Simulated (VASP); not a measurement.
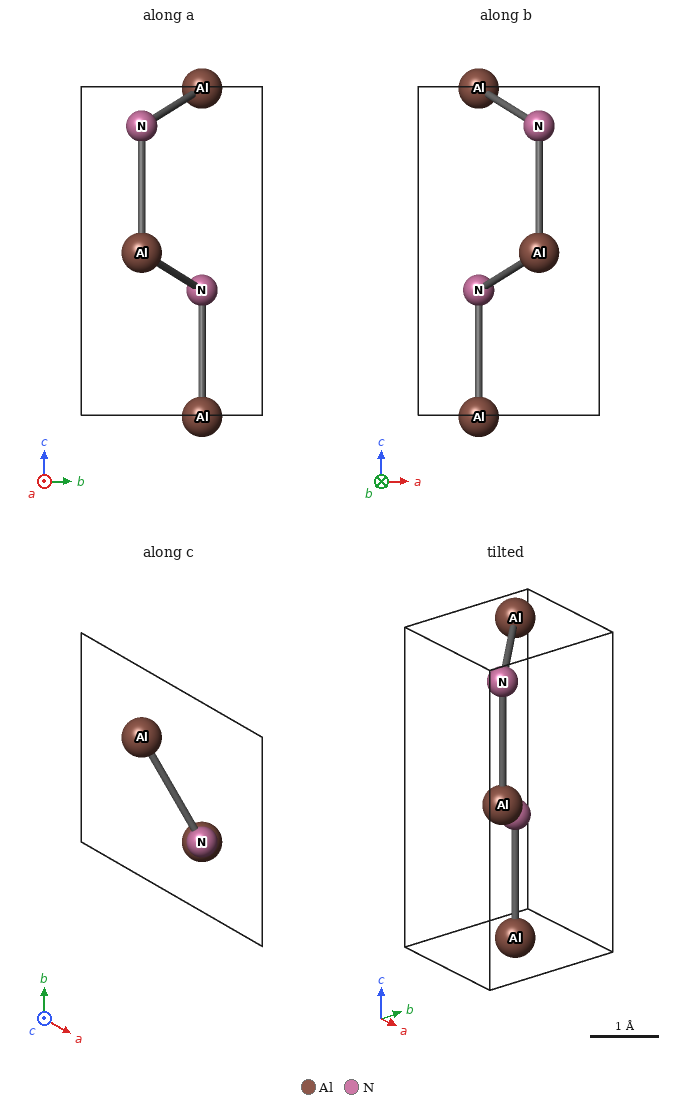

View along the a axis, along the b axis, along the c axis and slightly off an axis, drawn as a ball-and-stick model. The outline marks the conventional unit cell.

Lattice parameters: a = 3.1067 Å, b = 3.1067 Å, c = 4.8790 Å, α = 90.000°, β = 90.000°, γ = 120.000°.

Put the structure into a CIF in P1 with every atom of the cell, with free fractional coordinates to two decimals.

Answer.
```cif
data_structure
_symmetry_space_group_name_H-M 'P 1'
_symmetry_Int_Tables_number 1
_cell_length_a 3.1067
_cell_length_b 3.1067
_cell_length_c 4.8790
_cell_angle_alpha 90.000
_cell_angle_beta 90.000
_cell_angle_gamma 120.000
_cell_volume 40.78
loop_
_atom_site_label
_atom_site_type_symbol
_atom_site_fract_x
_atom_site_fract_y
_atom_site_fract_z
_atom_site_occupancy
Al1 Al 0.3333 0.6667 0.99 1
Al2 Al 0.6667 0.3333 0.49 1
N1 N 0.3333 0.6667 0.38 1
N2 N 0.6667 0.3333 0.88 1
```

The cell started as a structure type filled with these elements by a generator (whether the compound takes this form wasn't checked). The cell was then strained or its atoms displaced on purpose. It was run through VASP as a DFT input.

Timing: the r2SCAN single point behind this (4 atoms in its input) took 1.8 min on one MPI rank of Intel Xeon Platinum 8488C. Command: `mpirun -np 1 vasp_std`. The host was shared with other jobs.
